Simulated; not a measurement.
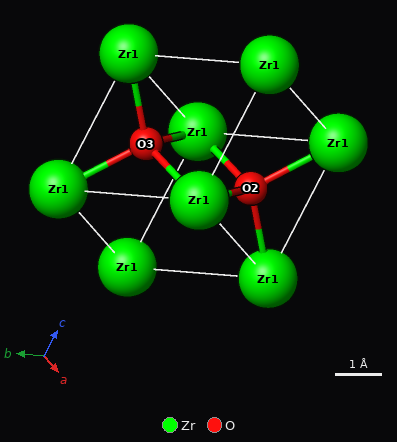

**Figure 1.** The input geometry (ball-and-stick view of the reduced cell, seen at an oblique angle; atoms are numbered from 1 in the order of the input). Near neighbours in the crystal (not all of them lie inside the picture): Zr has 8 O at 2.21 Å; O has 4 Zr at 2.21 Å.

**Run report: ZrO₂, band-structure calculation**

ZrO₂ (3 atoms in the cell), computed with DFT, PBE, plane waves, PAW, no spin polarisation.

The structure was built on a prototype by a generator. The geometry comes from this level: r2SCAN (a point of a series of strains). It belongs to a series of runs on one base structure; here: uniaxial_z strain +0.5%. Figures and captions count atoms from 1; the log counts them from 0 in places.

## Log
```
scf.n_extra_bands = 4 over 12 filled bands (N_el = 24.0): the run solves 16 bands
Engine: dft, x86_64-unknown-linux-gnu
Pseudopotentials: kind: paw
Pseudopotential: Zr, paw, valence charge 12, recommended cutoff 420 eV (normal), Zr.paw
Pseudopotential: O, paw, valence charge 6, recommended cutoff 420 eV (normal), O.paw
Functional definition: PBE
  parameter kappa = 0.804
  parameter beta = 0.06672455060314922
  exchange = pbe_x(kappa = kappa, mu = beta*pi^2/3)
  correlation = pbe_c(beta = beta)
Crystal: 3 atoms, lattice volume = 33.122 Å³
Basis set: ecut = 420 eV, 645 PW (Γ), exchange–correlation on 50×50×50 points (8 copies of the dense FFT grid, shifted against one another)
Bands: 16, of which v1, the nominal top of the filled ones, is band 12 counted from 1 (11 counted from 0)
Symmetry: 16 space group operations
Space group: I4/mmm (ITA 139), of the structure as read, at distance tolerance 3.2e-5 Å
k-points: 59 of 512
Non-local potential: Zr, projectors of the file, l = 0: 3, l = 1: 2, l = 2: 2, l = 3: 2
Non-local potential: O, projectors of the file, l = 0: 2, l = 1: 2, l = 2: 1
PAW form: soft (Blöchl's): semilocal exchange-correlation on the pseudo side does not see the compensation charge
PAW one-centre angular grid: Zr, 590 points (default); XC on 64 Gauss nodes
PAW one-centre angular grid: O, 110 points (default); XC on 64 Gauss nodes
Initial density: superposition of atomic densities (neutral atoms: chi_scale 0, normalization atom), corrected by the library's trained network
Initial wavefunctions: pseudopotential atomic-orbital guess
Functional: x = pbe(κ = 0.804, μ = 0.2195149727645171), c = pbe(β = 0.06672455060314922)
SCF iter   1: F=—  HF=-5323.816832 eV  |F-HF|=—  |Δ(HF+E_count)|=         —  Δρ=2.21e-3  dr2=1.10e-3  ethr=1.77e-3  ⟨swp⟩=6.1  Hψ=4436  notcnv=0
preconditioner: auto → none  [insulator: Δε(μ)=3.338 eV  Ē_g=17.232 eV  σ=0.020 eV  W_gap=1.00  n_scr=14 (ndim 8)  ℏωp=30.3 eV  f_vac=0.022  D(μ)=0.00/eV (n_scr^D=0)  ε∞_Penn≈4.1]
SCF iter   2: F=—  HF=-5323.816708 eV  |F-HF|=—  |Δ(HF+E_count)|=   1.24e-4  Δρ=1.53e-3  dr2=6.15e-4  ethr=4.60e-6  ⟨swp⟩=2.0  Hψ=2344  notcnv=0
SCF iter   3: F=—  HF=-5323.816585 eV  |F-HF|=—  |Δ(HF+E_count)|=   1.22e-4  Δρ=5.81e-4  dr2=1.77e-5  ethr=2.56e-6  ⟨swp⟩=2.0  Hψ=1363  notcnv=0
SCF iter   4: F=—  HF=-5323.816747 eV  |F-HF|=—  |Δ(HF+E_count)|=   1.62e-4  Δρ=1.64e-4  dr2=1.54e-6  ethr=7.39e-8  ⟨swp⟩=2.0  Hψ=1492  notcnv=0
iter 5 did not close the SCF: its close was put off for the readings that it lacked (scf_convergence_deferred on its scf_iter line)
SCF iter   5: F=-5323.816754 eV  HF=-5323.816754 eV  |F-HF|=4.41e-8  |Δ(HF+E_count)|=   7.24e-6  Δρ=1.33e-5  dr2=1.80e-8  ethr=6.42e-9  ⟨swp⟩=2.0  Hψ=1651  notcnv=0
SCF iter   6: F=-5323.816754 eV  HF=-5323.816754 eV  |F-HF|=8.80e-10  |Δ(HF+E_count)|=   5.29e-8  Δρ=2.52e-6  dr2=1.41e-9  ethr=7.50e-11  ⟨swp⟩=5.7  Hψ=5611  notcnv=0
SCF 1 converged in 6 iterations: F = -5323.816754 eV  dr2 = 1.41e-9
  greatest PAW one-centre occupation: 0.995 electrons in one spin orbital (limit 2), on the Zr atom at site 0 (counted from 0), in its partial waves of l = 0
NSCF: frozen V_eff on 7 k-points
SCF converged after 6 iterations
Free energy (F): -5323.816754 eV
Harris-Foulkes:  -5323.816754 eV  (|F-HF|=8.80e-10)
Internal energy: -5323.816754 eV  (E = F + TS)
E sigma→0 (E₀):  -5323.816754 eV
Fermi energy:    13.754179 eV
--- Per-component energies (eV) ---
  E_band       = -62.617877
  E_kinetic    = 687.561843
  E_local      = -1143.584064  (includes V_loc(G=0)·N_el)
  E_nonlocal   = 171.135305
  E_hartree    = 377.547416
  E_xc         = -312.020112
  E_vxc        = -382.921806  (∫ρ·V_xc dr)
  E_paw        = -3268.806906  (= ΣΔE_a)
  E_vpaw       = -149.908077  (= ΣTr[D̂ρ^β])
  E_aug_tail   = 0.005027  (compensation charges beyond the density's cutoff)
  E_ewald      = -1835.655264
  E_smearing   = -0.000000  (= −TS)
  E_closure    = -0.000000  (closes the sum)
  Σ components = -5323.816754   (vs F -5323.816754, Δ=0.00e0)
--- Forces (eV/Å), atoms counted from 1 ---
  atom   1  Zr    -0.00000000     0.00000000    -0.00000000
  atom   2  O     -0.00000000     0.00000000    -0.00000000
  atom   3  O      0.00000000     0.00000000     0.00000000
  max |Σ_I F_I| component: 2.21e-29 eV/Å
--- Stress (GPa, compression-positive) ---
        3.273074       0.000000      -0.000000
        0.000000       3.273074      -0.000000
       -0.000000      -0.000000       1.111396
  P = ⅓ Tr σ = 2.5525 GPa (25.525 kbar)
--- Band table (eV; the first three rows and the last of 59) ---
  k-point 0: bands = ["-36.0264", "-13.8458", "-13.8458", "-13.8437", "-6.0987", "-3.5549", "6.8711", "6.8711", "6.8768", "11.5035", "11.5668", "11.5668", "15.4004", "15.4462", "18.6233", "21.3831"]
  k-point 1: bands = ["-36.0198", "-13.9542", "-13.8558", "-13.8547", "-5.8844", "-3.7092", "7.0214", "7.0234", "7.2876", "11.1698", "11.2594", "11.2890", "15.6856", "15.7241", "19.0914", "20.8747"]
  k-point 2: bands = ["-36.0036", "-14.2002", "-13.8798", "-13.8796", "-5.4219", "-3.9871", "7.3873", "7.3922", "8.2671", "10.4462", "10.7707", "10.7974", "16.1011", "16.1182", "18.8682", "20.7372"]
  k-point 58: bands = ["-35.9660", "-14.5692", "-14.0148", "-14.0148", "-4.7378", "-4.0153", "6.1873", "8.9410", "8.9410", "10.5887", "10.5887", "12.0417", "15.8560", "16.7867", "17.8200", "19.2979"]
```

## File bands.tsv
```
# k_distance	band_0	band_1	band_2	band_3	band_4	band_5	band_6	band_7	band_8	band_9	band_10	band_11	band_12	band_13	band_14	band_15
# fermi_ev = 13.754179
# lock_threshold_ev = 1e-6
# [0, 0, 0] at k_distance = 0.000000
# [0.5, 0, 0.5] at k_distance = 1.234556
# [0.625, 0.25, 0.625] at k_distance = 1.669954
# [0.375, 0.375, 0.75] at k_distance = 2.425336
# [0.5, 0.5, 0.5] at k_distance = 3.178839
# [0.5, 0.25, 0.75] at k_distance = 4.049634
# [0, 0.5, 0.5] at k_distance = 5.429910
# levels_relative_to = fermi_ev
# free_energy_ev = -5323.816754
# largest_residual_norms_ev = 1.385e-3 7.663e-4 8.325e-4 8.827e-4 2.271e-4 8.419e-4 6.299e-4 1.181e-3 1.360e-3 9.277e-4 7.075e-4 1.174e-3 1.469e-3 1.191e-3 1.188e-3 1.412e-3
0.000000	-49.780629	-27.599996	-27.599996	-27.597898	-19.852862	-17.309081	-6.883077	-6.883077	-6.877375	-2.250647	-2.187365	-2.187365	1.646175	1.691993	4.869159	7.628916
1.234556	-49.719447	-28.322212	-27.774458	-27.767640	-18.519688	-17.752370	-7.572573	-4.830863	-4.799161	-3.230717	-3.144499	-1.659415	2.108449	3.034261	4.131349	5.551365
1.669954	-49.720812	-28.178151	-27.945884	-27.737793	-18.354461	-17.921559	-6.968039	-5.278016	-4.741893	-3.881446	-2.885077	-1.991273	2.330076	3.044584	4.461841	4.982745
2.425336	-49.721276	-28.178028	-27.946093	-27.736058	-18.332279	-17.937605	-6.958432	-5.270221	-4.735819	-3.863459	-2.881662	-2.042207	2.338788	3.036089	4.405847	4.986451
3.178839	-49.734828	-28.269051	-27.668564	-27.667458	-18.894953	-17.671044	-5.881946	-5.857354	-4.195678	-4.146652	-3.315542	-3.312272	2.290750	2.309997	4.361628	6.733074
4.049634	-49.719781	-28.057131	-28.057110	-27.775607	-18.129071	-18.106547	-6.395599	-6.307692	-4.047096	-4.029870	-3.065851	-1.887797	2.758543	2.867045	4.542599	4.571872
5.429910	-49.719447	-28.322212	-27.774458	-27.767640	-18.519688	-17.752370	-7.572573	-4.830863	-4.799161	-3.230717	-3.144499	-1.659415	2.108449	3.034261	4.131349	5.551365
```

## File rho_z.tsv
```
# z_ang	rho[e/angstrom^3]
# format = dft-planar-average/11
# lattice	0.000000000	2.544713587	2.557437155
# lattice	2.544713587	0.000000000	2.557437155
# lattice	2.544713587	2.544713587	0.000000000
# sites	3
# site	40	0.000000000	0.000000000	0.000000000
# site	8	1.272356793	1.272356793	1.278718577
# site	8	3.817070380	3.817070380	3.836155732
0.000000	9.342368e-1
0.143951	9.431120e-1
0.287901	9.643068e-1
0.431852	9.819336e-1
0.575803	9.764659e-1
0.719754	9.368373e-1
0.863704	8.640183e-1
1.007655	7.645356e-1
1.151606	6.456024e-1
1.295557	5.180980e-1
1.439507	4.014416e-1
1.583458	3.175349e-1
1.727409	2.764978e-1
1.871360	2.764978e-1
2.015310	3.175349e-1
2.159261	4.014416e-1
2.303212	5.180980e-1
2.447163	6.456024e-1
2.591113	7.645356e-1
2.735064	8.640183e-1
2.879015	9.368373e-1
3.022966	9.764659e-1
3.166916	9.819336e-1
3.310867	9.643068e-1
3.454818	9.431120e-1
```

## File v_z.tsv
```
# z_ang	v_es[eV]	v_tot[eV]
# format = dft-planar-average/11
# xc	pbe
# density_cutoff_ev	1680
# datasets	Zr=:simpson_from_first_knot:soft	O=:simpson_from_first_knot:soft
# lattice	0.000000000	2.544713587	2.557437155
# lattice	2.544713587	0.000000000	2.557437155
# lattice	2.544713587	2.544713587	0.000000000
# sites	3
# site	40	0.000000000	0.000000000	0.000000000
# site	8	1.272356793	1.272356793	1.278718577
# site	8	3.817070380	3.817070380	3.836155732
0.000000	-1.005934e0	-1.478608e1
0.143951	-1.165121e0	-1.495566e1
0.287901	-1.204760e0	-1.493489e1
0.431852	-7.250371e-1	-1.426246e1
0.575803	2.998038e-1	-1.288111e1
0.719754	1.791352e0	-1.083862e1
0.863704	3.660672e0	-8.332736e0
1.007655	5.719726e0	-5.552827e0
1.151606	7.817245e0	-2.744581e0
1.295557	9.859479e0	-2.420664e-1
1.439507	1.176483e1	2.033681e0
1.583458	1.343061e1	4.088075e0
1.727409	1.458013e1	5.424310e0
1.871360	1.458013e1	5.424310e0
2.015310	1.343061e1	4.088075e0
2.159261	1.176483e1	2.033681e0
2.303212	9.859479e0	-2.420664e-1
2.447163	7.817245e0	-2.744581e0
2.591113	5.719726e0	-5.552827e0
2.735064	3.660672e0	-8.332736e0
2.879015	1.791352e0	-1.083862e1
3.022966	2.998038e-1	-1.288111e1
3.166916	-7.250371e-1	-1.426246e1
3.310867	-1.204760e0	-1.493489e1
3.454818	-1.165121e0	-1.495566e1
```

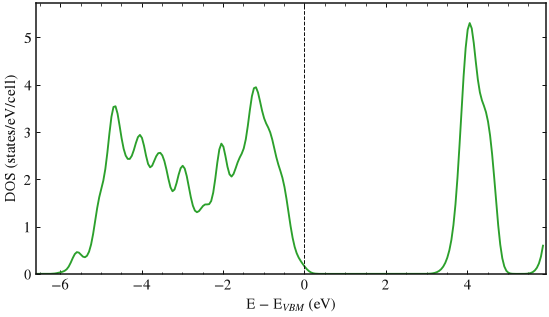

**Figure 2.** Density of states (the curve is built from the levels of the k mesh with Gaussians 0.3 eV wide, which also blur the band edges), with energies from the valence-band top. There is a gap of 3.31 eV on the k-point mesh. Small ripples come from the finite k-point mesh.

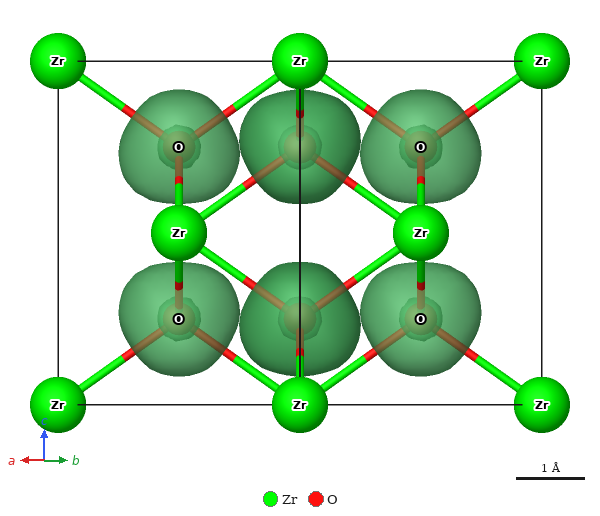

**Figure 3.** Isosurface of the ELF at 0.65 (green), seen along [110]. Only the valence region is drawn (cores and ρ < 0.01 e/Å³ removed). Sticks mark near contacts. The outline is the cell set on symmetry axes. Values along some short contacts: Zr–O (2.21 Å): the ELF peaks at about 0.85 in the valence shell of O, 0.6 Å from its nucleus, and drops to about 0.20 between the two atoms. In a PAW calculation such maps are meaningful between the atoms, not at the nuclei.

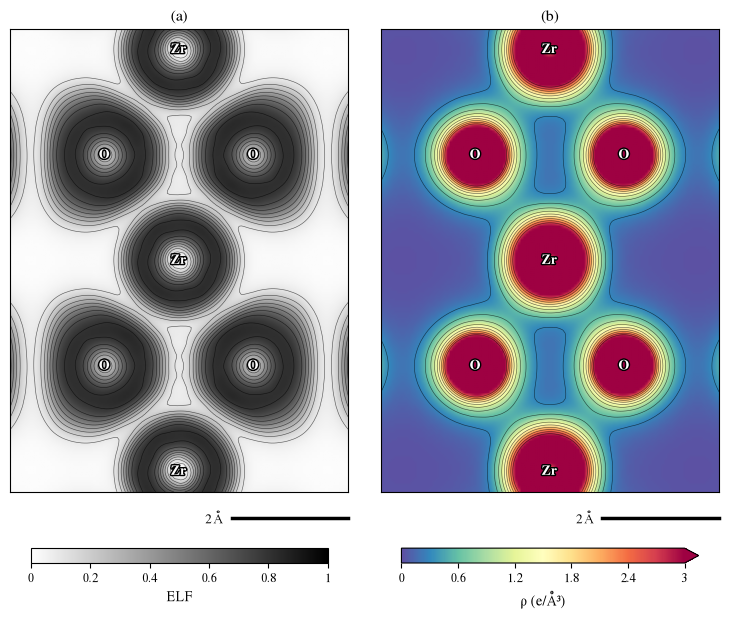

**Figure 4.** (a) ELF; (b) valence pseudo-density on the (101̄) plane of the conventional cell. Zr–O (2.21 Å): ρ is about 0.52 e/Å³ halfway; the ELF peaks at about 0.85 in the valence shell of O, 0.6 Å from its nucleus, and drops to about 0.20 between the two atoms. Away from the nuclei the density in this plane falls to 0.02 e/Å³ at its lowest. The strong features right at Zr lie inside the PAW spheres (semicore, d or f shells) and say nothing about bonding.

This output came from the following input.

## The input
```yaml
crystal:
  lattice:
    - [0.0, 2.5447135868, 2.5574371547]
    - [2.5447135868, 0.0, 2.5574371547]
    - [2.5447135868, 2.5447135868, 0.0]
  atoms:
    - { symbol: Zr, position: [0.0, 0.0, 0.0] }
    - { symbol: O, position: [0.25, 0.25, 0.25] }
    - { symbol: O, position: [0.75, 0.75, 0.75] }
kpoints:
  mp_grid: { grid: [8, 8, 8] }
  band_path:
    path:
      - [0.0, 0.0, 0.0]
      - [0.5, 0.0, 0.5]
      - [0.625, 0.25, 0.625]
      - [0.375, 0.375, 0.75]
      - [0.5, 0.5, 0.5]
      - [0.5, 0.25, 0.75]
      - [0.0, 0.5, 0.5]
    npoints: 1
hamiltonian:
  xc: pbe
scf:
  occupations: { method: fermi_dirac, width: 0.02 }
  n_extra_bands: 4
output:
  forces: true
  stress: true
  eigenvalues: true
  write_density: true
  write_potential: true
  elf: true
  volumetric_format: npy
```

Run as:
```bash
dft run input.yaml --threads 4 --pin off --max-ram 4608MiB --backend cpu --events-out ev --progress --plain --runs-dir out
```

## Key numbers

```tsv
quantity	value
outcome	converged
space group (tolerance 0.01 Å)	I4/mmm (139)
electrons treated	24
free energy	−5323.8168 eV
Fermi energy	13.754 eV
gap on the k-point mesh	3.31 eV
pressure	2.55 GPa
largest force (length of the vector)	under 0.001 eV/Å
hardware	4 threads of AMD EPYC (Zen 5), 64 GiB of memory available, shared host
peak memory	0.38 GiB
```

Run time: the PBE single point behind this (3 atoms in its input) took 0.32 s on 4 threads of AMD EPYC 9R45 (Zen 5). The machine was shared with other jobs. The program was a development build.
